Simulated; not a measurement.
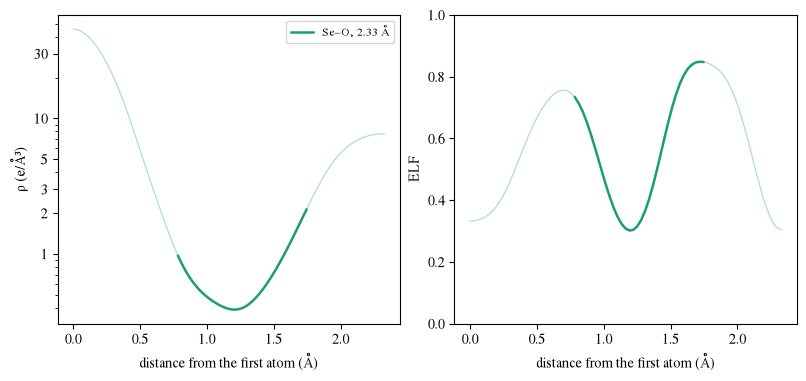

Figure. SeO3. Valence electron density and electron localisation function along straight lines between neighbouring atoms. Thin, pale parts lie inside the atomic spheres.

Space group Pm-3n; started from the A15_223 prototype, which need not be the ambient phase.

Level of theory: DFT PBE, scalar-relativistic, plane waves, PAW.

Core electrons are frozen (PAW), and the valence fields are smoothed inside the atomic spheres.

What can be read from the curves?

Answer. Se–O (2.33 Å): ρ is about 0.39 e/Å³ halfway; the ELF peaks at about 0.85 in the valence shell of O, 0.6 Å from its nucleus, and drops to about 0.30 between the two atoms.

The PBE cell relaxation behind this needed 24 s (wall time) on one thread of Intel Xeon 6975P-C (Granite Rapids). Shared host; development build.
